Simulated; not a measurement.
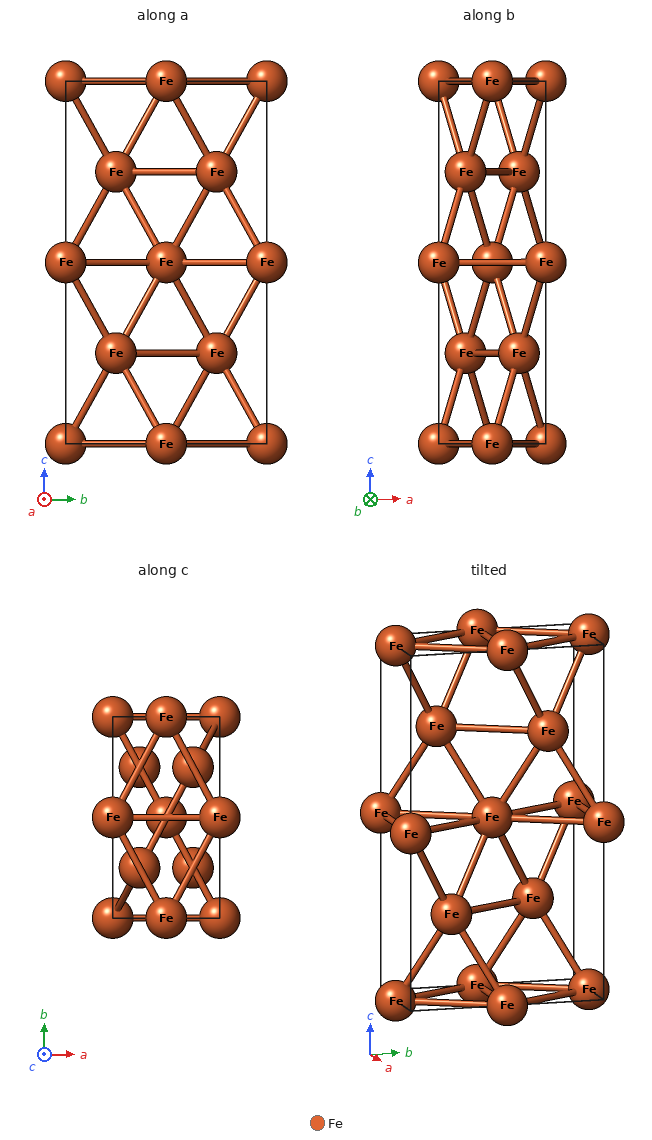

Structure drawing (ball-and-stick), viewed along the a axis, along the b axis, along the c axis and slightly off an axis. The drawn cell (a repeat of the simulation cell) is drawn as a box.

Lattice parameters: a = 2.4584 Å, b = 4.6205 Å, c = 8.3295 Å, α = 90.000°, β = 89.951°, γ = 90.000°.

> Reconstruct the structure as a CIF in P1 with every atom of the cell.

```cif
data_structure
_symmetry_space_group_name_H-M 'P 1'
_symmetry_Int_Tables_number 1
_cell_length_a 2.4584
_cell_length_b 4.6205
_cell_length_c 8.3295
_cell_angle_alpha 90.000
_cell_angle_beta 89.951
_cell_angle_gamma 90.000
_cell_volume 94.61
loop_
_atom_site_label
_atom_site_type_symbol
_atom_site_fract_x
_atom_site_fract_y
_atom_site_fract_z
_atom_site_occupancy
Fe1 Fe 0.2500 0.2500 0.7500 1
Fe2 Fe 0.0000 0.0001 0.5000 1
Fe3 Fe 0.7500 0.7500 0.7500 1
Fe4 Fe 0.5000 0.5001 0.5000 1
Fe5 Fe 0.2500 0.7500 0.2500 1
Fe6 Fe 0.0000 0.5001 0.0000 1
Fe7 Fe 0.7500 0.2500 0.2500 1
Fe8 Fe 0.5000 0.0001 0.0000 1
```

Starting structure: a structure type filled with this element by a generator (whether the element takes this form wasn't checked). Earlier steps of the study may have refined or changed the cell and positions. An electronic-structure calculation with the program was run on it.

The run behind this (2 atoms in its input) took 8.1 min of wall time on one thread of Intel Xeon Platinum 8259CL (Skylake/Cascade Lake). The command was `dft run input.yaml --threads 1 --pin off --max-ram 3584MiB --backend cpu --events-out ev --progress --plain --runs-dir out`. The host was shared with other jobs. The program was a development build.
